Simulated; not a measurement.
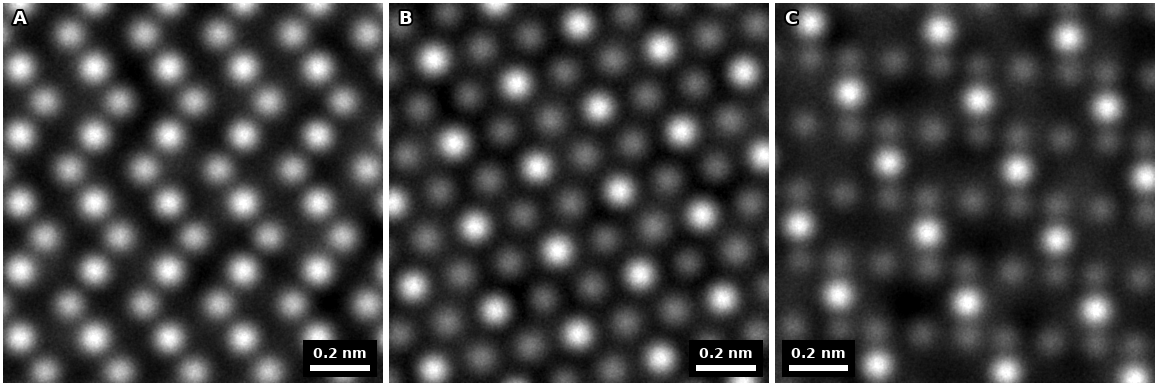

Three views of ScF$_{3}$ (R-3c, No. 167) along different zone axes. Simulated incoherent Z contrast: every atom adds Z^1.7 spread by a probe of 0.77 Å full width; channelling and multiple scattering are left out. The display is stretched by a gamma of 0.8; percentages refer to the linear signal. Shot noise and the speckle of an amorphous layer were added. Atomic positions: coordinates from a relaxation (final pressure about 5.6 GPa) with DFT, PAW plane waves, pbe; the starting structure was generated, so it need not be a known form of this composition.

```cif
data_structure
_symmetry_space_group_name_H-M 'P 1'
_symmetry_Int_Tables_number 1
_cell_length_a 5.0947
_cell_length_b 5.0947
_cell_length_c 13.8741
_cell_angle_alpha 90.000
_cell_angle_beta 90.000
_cell_angle_gamma 120.000
_cell_volume 311.87
loop_
_atom_site_label
_atom_site_type_symbol
_atom_site_fract_x
_atom_site_fract_y
_atom_site_fract_z
_atom_site_occupancy
Sc1 Sc 0.00000 0.00000 0.50000 1
Sc2 Sc 0.66667 0.33333 0.33333 1
F1 F 0.97874 0.66667 0.41667 1
F2 F 0.33333 0.31208 0.41667 1
F3 F 0.68792 0.02126 0.41667 1
F4 F 0.35459 0.00000 0.25000 1
F5 F 0.00000 0.35459 0.25000 1
F6 F 0.64541 0.64541 0.25000 1
Sc3 Sc 0.66667 0.33333 0.83333 1
Sc4 Sc 0.33333 0.66667 0.66667 1
F7 F 0.64541 0.00000 0.75000 1
F8 F 0.00000 0.64541 0.75000 1
F9 F 0.35459 0.35459 0.75000 1
F10 F 0.02126 0.33333 0.58333 1
F11 F 0.66667 0.68792 0.58333 1
F12 F 0.31208 0.97874 0.58333 1
Sc5 Sc 0.33333 0.66667 0.16667 1
Sc6 Sc 0.00000 0.00000 0.00000 1
F13 F 0.31208 0.33333 0.08333 1
F14 F 0.66667 0.97874 0.08333 1
F15 F 0.02126 0.68792 0.08333 1
F16 F 0.68792 0.66667 0.91667 1
F17 F 0.33333 0.02126 0.91667 1
F18 F 0.97874 0.31208 0.91667 1
```

Match the panels to the zone axes [001], [100] and [210].

A is [210]: projected cell 2.55 × 4.62 Å, 90°, plane group p2mg. B is [001]: projected cell 2.94 × 2.94 Å, 120°, plane group p6mm. C is [100]: projected cell 2.74 × 3.74 Å, 96°, plane group p2.

Timing: the run behind this (8 atoms in its input) took 62 s of wall time on 2 threads of Arm Neoverse N1, with a peak memory of 0.47 GiB. Launch command: `dft run input.yaml --threads 2 --pin off --max-ram 3584MiB --backend cpu --events-out ev --progress --plain --runs-dir out`. The host was shared, so the time is rough. The program was a development build.
